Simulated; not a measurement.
K2Se

Input file:

```
crystal:
  lattice:
    - [-0.0443577573, 3.8404984706, 3.8404984706]
    - [3.8404984706, -0.0443577573, 3.8404984706]
    - [3.7961407133, 3.7961407133, 0.0]
  atoms:
    - { symbol: Se, position: [0.0, 0.0, 0.0] }
    - { symbol: K, position: [0.2522014622, 0.2522014622, 0.2477985378] }
    - { symbol: K, position: [0.7477985378, 0.7477985378, 0.7522014622] }
kpoints:
  mp_grid: { grid: [6, 6, 6] }
  band_path:
    path:
      - [0.0, 0.0, 0.0]
      - [0.5, 0.0, 0.5]
      - [0.625, 0.25, 0.625]
      - [0.375, 0.375, 0.75]
      - [0.5, 0.5, 0.5]
      - [0.5, 0.25, 0.75]
      - [0.5, 0.5, 0.0]
    npoints: 1
hamiltonian:
  xc: r2scan
scf:
  occupations: { method: fixed }
  n_extra_bands: 4
output:
  forces: true
  stress: true
  eigenvalues: true
  write_density: true
  write_potential: true
  elf: true
  volumetric_format: npy
```

Launched as:

```sh
dft run input.yaml --threads 4 --pin off --max-ram 3686MiB --backend cpu --events-out ev --progress --plain --runs-dir out
```

Below, planes, directions and counts refer to the conventional cell (a = 5.37 Å, b = 5.49 Å, c = 7.68 Å, α = 90.00°, β = 90.00°, γ = 90.00°).

Space group Immm; started from the antifluorite prototype, which need not be the ambient phase; changed on purpose from its base cell (shear xy strain -2.3%).

Method: DFT, r2SCAN, plane waves, PAW.

The density is the valence pseudo-density of a PAW calculation; it isn't the true density close to the nuclei.

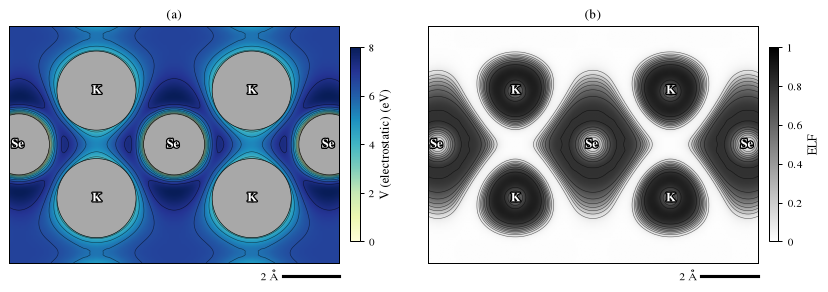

Figure 1. (a) electrostatic potential energy of an electron; (b) ELF on the (100) plane of the conventional cell. Grey discs cover the atomic cores in the potential map.

Question: Interpret the plot.

Answer:
- The plane passes through Se and K nuclei.
- The features right at K lie inside the PAW spheres, where the map follows smoothed inner orbitals and isn't to be read closely.
- Outside the cores the potential energy rises away from the atoms and is highest about 1.7 Å from the nearest atoms; its zero is arbitrary.

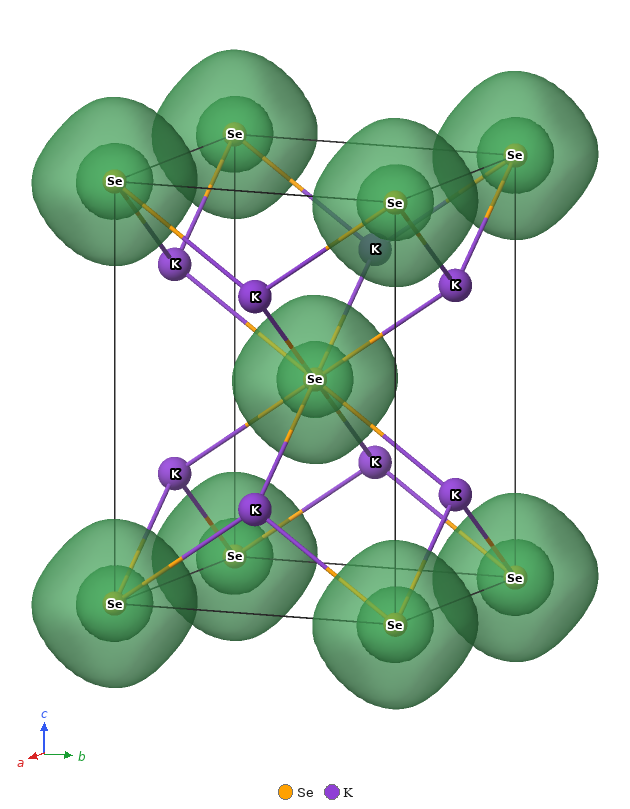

Figure 2. Isosurface of the ELF at 0.75 (green), seen slightly off an axis. Core shells and regions of very low density are left out. Sticks mark near contacts.

Question: Where are the electrons localised?

Answer: The surface consists of two regions wrapped around Se (the valence shell of each), counted in one cell of 6 atoms. Regions shared between cells count once. Profiles from the grid: K–Se (3.31 Å): the ELF is about 0.20 at the midpoint and 0.05 at its lowest between the atoms; an ionic contact with no shared pair.

Question: Does the calculation make it a metal, or give it a gap?

Answer: It is gapped, with a Kohn–Sham gap of 2.5 eV on the k-point mesh, an upper bound to the gap of this method.

The r2SCAN single point behind this (3 atoms in its input) took 9.3 s on 4 threads (processor not recorded). The program was a development build.
